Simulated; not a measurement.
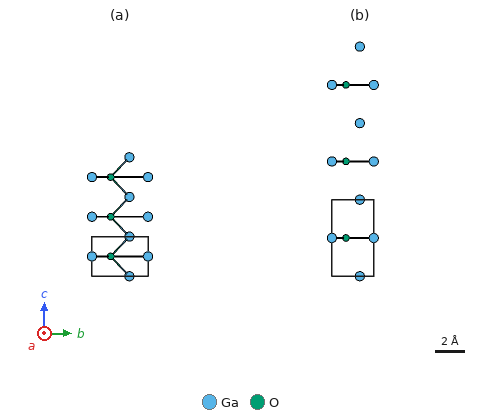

The structure of crystalline Ga2O (a generated structure, set up in P-6m2) (coarse preliminary run) before (left) and after (right) a relaxation, at one scale.

A ball-and-stick model of the cell of the calculation, repeated 1 × 1 × 3 with one cell outlined, seen along the a axis.

Computed with an electronic-structure code, DFT PBE, scalar-relativistic, plane waves, PAW. Settings: plane-wave cutoff 420 eV; k-point mesh 6 × 6 × 6; occupations gaussian; smearing width 0.1 eV; no spin polarisation; cell and atoms relaxed; force threshold 0.04 eV/Å; at most 70 steps.

What changed between the two?

Answer. The energy falls by 1.729 eV per cell of the calculation in 24 accepted moves (29 points after the start). All forces vanish by symmetry, so only the cell relaxes. Pressure: −7.47 GPa at the start and 0.03 GPa at the end. At 5 points the geometry stayed and the basis and grid were re-selected for the new cell (energy shift of 98.5 meV per cell of the calculation at most each time). No atom moves by more than 0.005 Å relative to the cell. Cell: a = b 4.525 → 3.374 Å (−25.4 %), c 2.769 → 5.343 Å (+93.0 %). Volume +7.3 %. Some distances before and after: Ga–O 2.613 → 1.948 Å, Ga–O 2.957 → 3.306 Å. The space group stays P-6m2 (No. 187).

Limits of the set-up: the k-point mesh may be coarse for a cell with partly filled bands.

Time and hardware: the PBE cell relaxation behind this (3 atoms in its input) took 26 s of wall time on one thread of AMD EPYC 9R45 (Zen 5), with a peak memory of 0.41 GiB. Command: `dft run input.yaml --threads 1 --pin off --max-ram 2560MiB --backend cpu --events-out ev --progress --plain --runs-dir out`. The host was shared, and the program was a development build.
